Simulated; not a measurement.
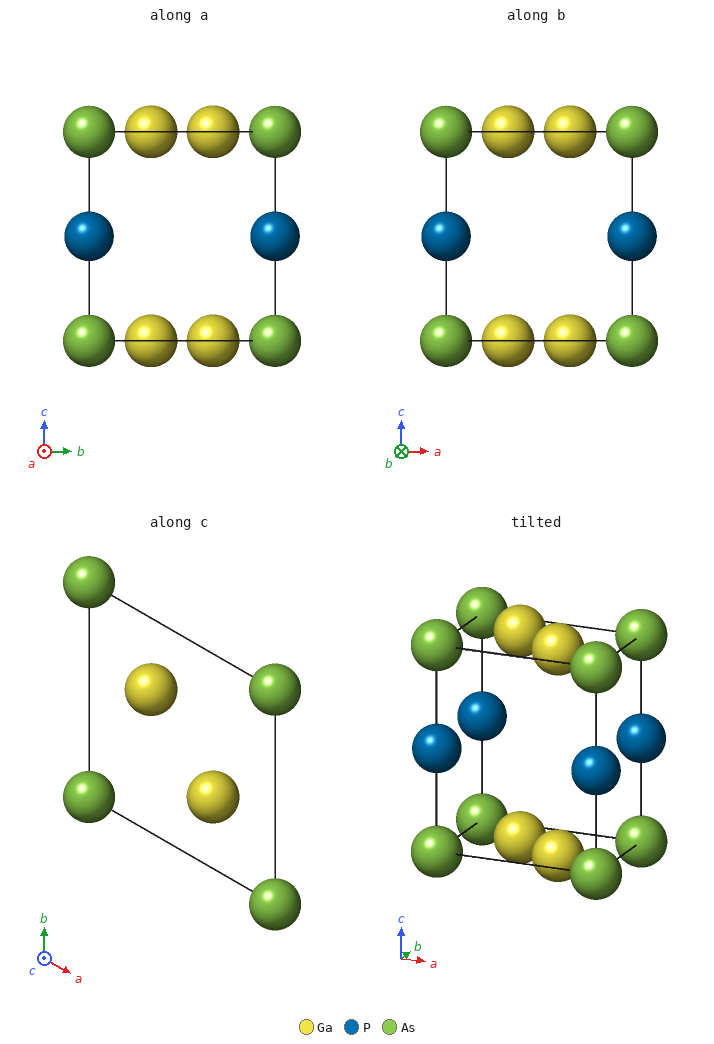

This spheres-only model is shown along the a axis, along the b axis, along the c axis and slightly off an axis. One conventional unit cell is outlined, and atoms on its boundary appear in each equivalent place.

Lattice parameters: a = 4.952 Å, b = 4.952 Å, c = 4.819 Å, α = 90.00°, β = 90.00°, γ = 120.00°. Put a along x and b in the xy plane.

Put the structure into a POSCAR file.

```
Ga P As
1.0
     4.952    0.000    0.000
    -2.476    4.288    0.000
     0.000    0.000    4.819
Ga P As
2 1 1
Direct
  0.3333 0.6667 0.0000
  0.6667 0.3333 0.0000
  0.0000 0.0000 0.5000
  0.0000 0.0000 0.0000
```

Starting structure: a random cell made by a generator, so it need not be a real form of the compound. The picture shows the end point of a geometry optimisation with DFT PBE, scalar-relativistic, plane waves, PAW.

Timing: the PBE cell relaxation behind this (4 atoms in its input) took 2.1 min (wall time) on one thread of Intel Xeon Platinum 8259CL (Skylake/Cascade Lake), with a peak memory of 0.63 GiB. The host was shared, so the time is rough. The program was a development build.
